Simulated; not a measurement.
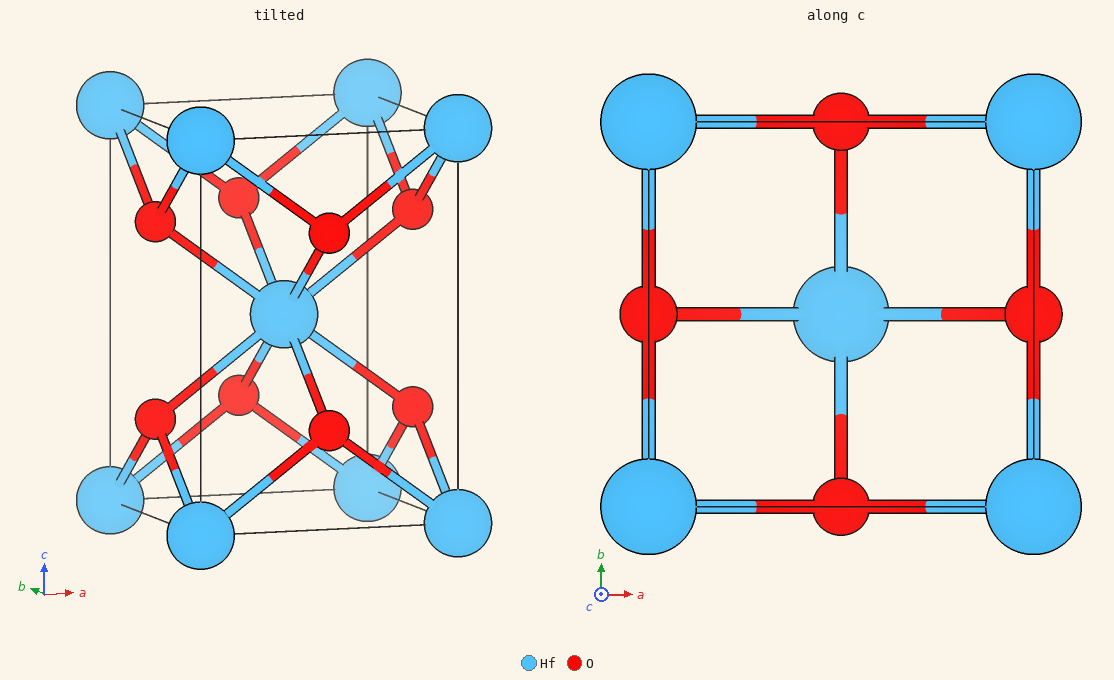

A ball-and-stick rendering, viewed slightly off an axis and along the c axis. One conventional unit cell is framed, with atoms on its boundary repeated.

HfO2, space group I4/mmm (No. 139), a = 3.492 Å, b = 3.492 Å, c = 5.105 Å, α = 90.00°, β = 90.00°, γ = 90.00°. The structure was taken from a structure type filled with these elements by a generator (whether the compound takes this form wasn't checked). The cell was then strained or its atoms displaced on purpose. It went into a calculation with the program.

This one geometry was computed with an electronic-structure code (DFT, plane waves, PAW) at three levels of theory: HSE06, PBE and r2SCAN. It was relaxed with r2SCAN and then strained.

Which level gives the highest pressure at this volume, and what does that say about its equilibrium volume?

Answer. Highest: PBE (17.4 GPa), which points to the largest equilibrium volume. Lowest, with the smallest volume: HSE06 (11.0 GPa) and r2SCAN (11.4 GPa). Levels within 0.5 GPa of each other can't be told apart.

How does the band gap change with the level of theory?

Answer. PBE: a gap of 3.59 eV, indirect; r2SCAN: a gap of 4.12 eV, indirect; HSE06: a gap of 5.26 eV, indirect.

Collect the results in a table.

Answer.
| level | cutoff (eV) | k-mesh of the run's cell | gap (eV) | pressure (GPa) |
| --- | --- | --- | --- | --- |
| HSE06 | 420 | 6×6×6 | 5.26 | 11.0 |
| PBE | 420 | 8×8×8 | 3.59 | 17.4 |
| r2SCAN | 500 | 8×8×8 | 4.12 | 11.4 |

Gaps are taken on the k-mesh or band path of each run.

Wall time of the runs with 3 atoms in the input: PBE single point, 1.6 s; r2SCAN single point, 3.7 s; HSE06 single point, 53 s. They ran on 4 threads (processor not recorded). Launch command: `dft run input.yaml --threads 4 --pin off --max-ram 3686MiB --backend cpu --events-out ev --progress --plain --runs-dir out`. This isn't a like-for-like benchmark. The program was a development build.
